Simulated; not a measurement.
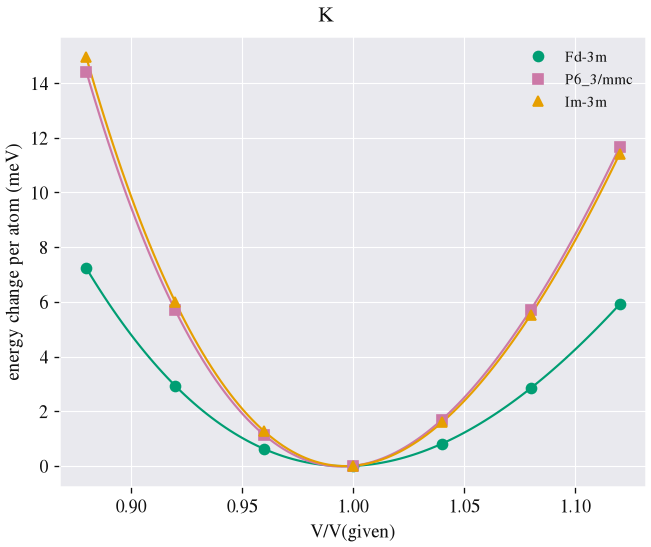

The plot gives the computed energy change per atom against V/V(given), with one curve for each structure, for K. Each energy curve has its own zero, so the curves don't rank the structures.

How it was computed, with an electronic-structure code: plane-wave DFT, scalar-relativistic PAW made under PBE with cores redone for the functional, no dispersion; the given relaxed cell is scaled uniformly, energy at zero smearing counts from the unscaled cell, pressure at the given Fermi-Dirac smearing is positive in compression. Level: LDA, no spin polarisation.

| setting | value |
| --- | --- |
| wave cutoff | 420 eV |
| smearing width | 0.1 eV |

Settings that differ: Fd-3m: k mesh 7×7×7; P6_3/mmc: k mesh 9×9×3; Im-3m: k mesh 15×15×15; V(given) differs: Fd-3m 96.29 Å³/atom, P6_3/mmc 64.64 Å³/atom, Im-3m 64.33 Å³/atom.

Tabulate the plotted points.

Fd-3m:
```csv
V/V(given),energy change per atom (meV)
0.88,7.23
0.92,2.93
0.96,0.62
1.00,0.00
1.04,0.81
1.08,2.84
1.12,5.91
```

P6_3/mmc:
```csv
V/V(given),energy change per atom (meV)
0.88,14.42
0.92,5.70
0.96,1.13
1.00,0.00
1.04,1.69
1.08,5.71
1.12,11.66
```

Im-3m:
```csv
V/V(given),energy change per atom (meV)
0.88,14.94
0.92,6.00
0.96,1.27
1.00,0.00
1.04,1.59
1.08,5.53
1.12,11.41
```

Cost: 21 timed runs behind this needed 0.47 to 4.5 s of wall time each (median 1.8 s), on 2 to 4 threads (processor not recorded). The program was a development build.
